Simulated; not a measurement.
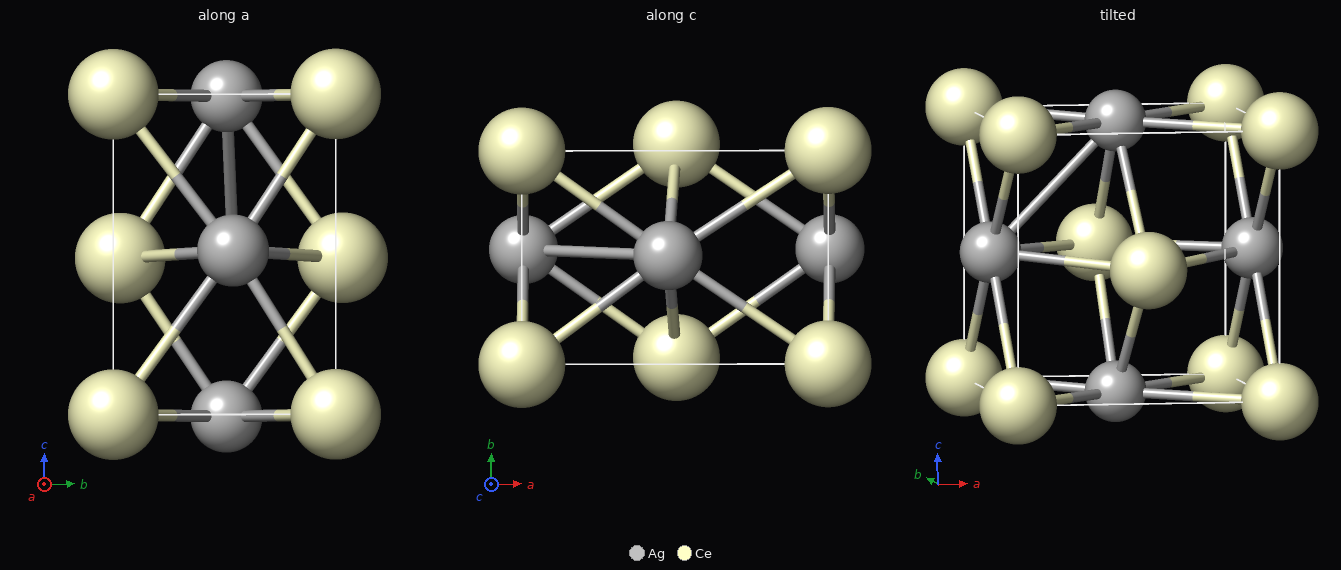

View along the a axis, along the c axis and slightly off an axis, drawn as a ball-and-stick model. The wireframe shows the unit cell.

Size of the cell: a = 5.29 Å, b = 3.68 Å, c = 5.30 Å, α = 89.92°, β = 91.68°, γ = 89.88°.

Contacts drawn as bonds: Ag–Ag up to 3.54 Å, Ag–Ce up to 3.50 Å (cut-off distances).

What is the formula unit?

Answer. CeAg. The cell holds 2 Ce, 2 Ag, counting shared atoms by their share.

Identify the parent structure behind the distortion.

Answer. It is a distorted form of a primitive cubic structure, space group Pm-3m (No. 221) within 0.45 Å: caesium chloride (CsCl, B2) type.

Provenance: a known structure type with the cell strained and the atoms shaken on purpose; not relaxed. It went into a calculation with the program.

At this level of theory the cell isn't at rest (compressed, at 4 GPa), so its distances can differ from those at equilibrium, the more so the softer the solid.

Run time: the run behind this (4 atoms in its input) took 1.7 min on one thread (processor not recorded). The program was a development build.
